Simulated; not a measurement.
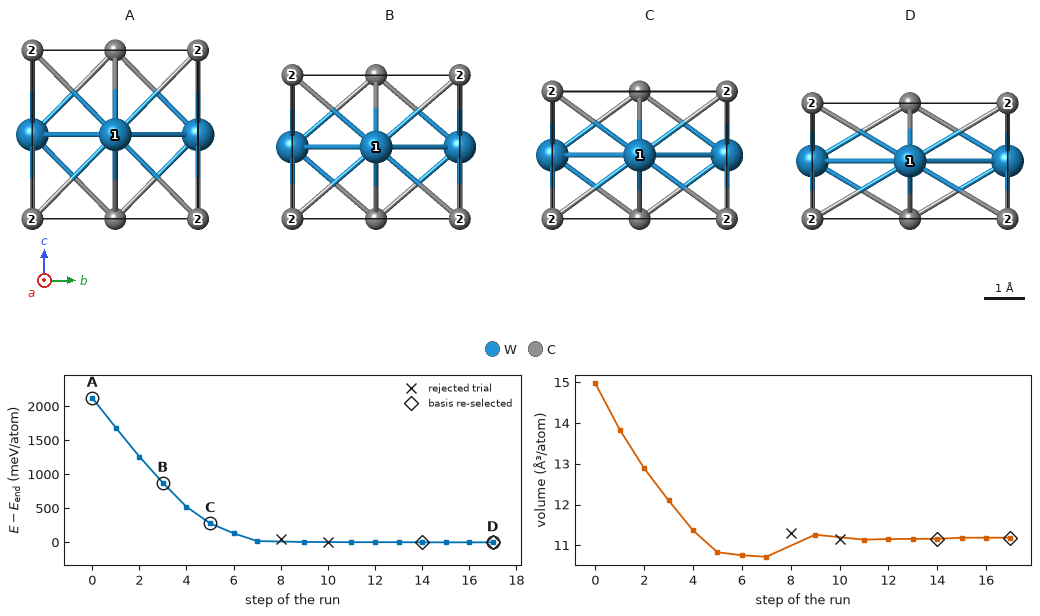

Frames of a relaxation of a crystal of WC (a generated structure, set up in Cmmm), marked on the history of the run. The picture is a ball-and-stick view of the conventional cell (2 times the calculation's cell), seen along the a axis. Lengths and directions refer to the drawn axes.

The run lets cell and atoms move.

Level of theory: Kohn-Sham DFT of a periodic cell, HSE03, built-in PAW.

Input
```yaml
crystal:
  lattice:
    - [1.64034611, -2.1180379, 0.0]
    - [1.64034611, 2.1180379, 0.0]
    - [0.0, 0.0, 4.3094211]
  atoms:
    - { symbol: W, position: [0.5, 0.5, 0.5] }
    - { symbol: C, position: [0.0, 0.0, 0.0] }
hamiltonian:
  xc: { exchange: pbe, correlation: pbe, exx: { coeff: 0.25, omega: 0.3 } }
  pseudopotentials: { kind: paw }
kpoints:
  mp_grid: { grid: [5, 5, 3] }
scf:
  occupations: { method: fermi_dirac, width: 0.05 }
output:
  forces: true
  stress: true
  eigenvalues: true
  write_density: true
  write_potential: true
  elf: true
  volumetric_format: npy
relax:
  f_tol: 0.01
  max_steps: 40
  cell: { stress_tol: 0.05 }
```

**Describe the path.**

The atoms keep their places relative to the cell (all moves are under 0.005 Å). Cell: a 3.281 → 3.028 Å (−7.7 %), b 4.236 → 4.991 Å (+17.8 %), c 4.309 → 2.961 Å (−31.3 %). Volume −25.3 %. Some distances before and after: W1–W1 4.309 → 2.961 Å, W1–C2 2.708 → 2.117 Å, W1–W1 (another image) 3.281 → 3.028 Å, W1–W1 (another image) 2.679 → 2.919 Å. Bond angles that change, for instance: W1–C2–W1 105.4° → 88.7°, W1–C2–W1 74.6° → 91.3°. The space group stays Cmmm (No. 65). Over 13 accepted moves (17 points after the start) the energy falls by 2125 meV per atom. All forces vanish by symmetry, so only the cell relaxes. Pressure: −40.04 GPa at the start and 0.00 GPa at the end. The line search rejected the trial steps at points 8, 10 of the run, counted from 0. At 2 points the geometry stayed and the basis and grid were re-selected for the new cell (energy shift of 2.1 meV per atom at most each time). Energy changes below include the shifts from bases selected anew. From step 0 to 3: volume −19.2 %, energy −1250 meV per atom. From step 3 to 5: volume −10.5 %, energy −595 meV per atom. From step 5 to 17: volume +3.3 %, energy −281 meV per atom.

```csv
step,"E − E(0), meV/atom","pressure, GPa","volume, Å³/atom",note
0,0.00,-40.04,14.972,
1,-437.78,-37.47,13.837,
2,-863.83,-33.57,12.890,
3,-1249.75,-27.16,12.102,
4,-1602.54,-15.47,11.366,
5,-1844.46,-0.33,10.829,
6,-1991.46,6.45,10.754,
7,-2106.45,13.73,10.717,
8,-2073.29,-10.76,11.308,rejected
9,-2119.57,-3.48,11.260,
10,-2116.18,-2.30,11.146,rejected
11,-2122.77,0.23,11.137,
12,-2122.82,-0.01,11.153,
13,-2122.83,-0.01,11.158,
14,-2124.94,0.25,11.158,"same geometry, new basis"
15,-2125.05,0.04,11.185,
16,-2125.05,0.00,11.186,
17,-2125.07,0.00,11.186,"same geometry, new basis"
```

Limits of the set-up: the k-point mesh may be coarse for a cell with partly filled bands.

Cost: the HSE03 cell relaxation behind this (2 atoms in its input) took 2.1 min (wall time) on one NVIDIA H100 GPU, with 2 threads of AMD EPYC 7R13 (Zen 3). The host was shared with other jobs. The program was a development build.
